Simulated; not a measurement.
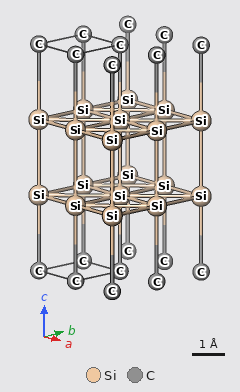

This is the input geometry for a relaxation of a crystal of Si2C (a generated structure, set up in P6/mmm) (coarse preliminary run). Style: ball-and-stick. Shown: the cell of the calculation, repeated 2 × 2 × 1 with one cell outlined, slightly off an axis.

Level of theory: DFT PBE, scalar-relativistic, plane waves, PAW.

The input:
```yaml
crystal:
  lattice:
    - [2.60655671, 0.0, 0.0]
    - [-1.30327836, 2.25734433, 0.0]
    - [0.0, 0.0, 7.34312483]
  atoms:
    - { symbol: Si, position: [0.0, 0.0, 0.33333333] }
    - { symbol: Si, position: [0.0, 0.0, 0.66666667] }
    - { symbol: C, position: [0.0, 0.0, 0.0] }
basis:
  ecutwfc: 420
kpoints:
  mp_grid: { grid: [6, 6, 4] }
hamiltonian:
  xc: pbe
scf:
  occupations: { method: gaussian, width: 0.1 }
  lower_state_search: "off"
output:
  forces: true
  stress: true
  eigenvalues: true
relax:
  adjacent_minimum: "off"
  f_tol: 0.04
  max_steps: 70
  cell: { stress_tol: 0.4 }
```

Launched with:
```bash
dft run input.yaml --threads 1 --pin off --max-ram 2560MiB --backend cpu --events-out ev --progress --plain --runs-dir out
```

### Predict the outcome.

The largest moves relative to the cell, 0.24 Å, are those of Si1 and Si2. Si1 goes along −c. C stays in place. The drawn cell changes as follows: a = b 2.607 → 2.594 Å (−0.5 %), c 7.343 → 6.293 Å (−14.3 %); the volume changes by −15.1 %. Some distances before and after: Si1–C3 2.448 → 1.860 Å, Si1–Si2 2.448 → 2.573 Å, Si1–Si1 2.607 → 2.594 Å. The space group stays P6/mmm (No. 191). The energy falls by 609 meV per atom in 6 accepted moves (7 points after the start). The largest force component goes from 2.1 to 0.0046 eV/Å. The pressure goes from −12.59 to −0.07 GPa. At 1 point the geometry stayed and the basis and grid were re-selected for the new cell (energy shift of 0.7 meV per atom at most each time). Cost: 8.4 s on 1 thread of Arm Neoverse V1 (shared host), peak memory 0.28 GiB.

Final geometry:

```
Si C
1.0
     2.59376    0.00000    0.00000
    -1.29688    2.24627    0.00000
     0.00000    0.00000    6.29299
Si C
2 1
Direct
  0.00000 0.00000 0.29557
  0.00000 0.00000 0.70443
  0.00000 0.00000 0.00000
```

After the run, drawn alike:

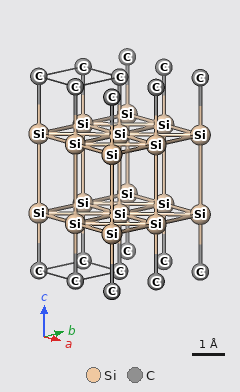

Limits of the set-up: the k-point mesh may be coarse for a cell with partly filled bands.
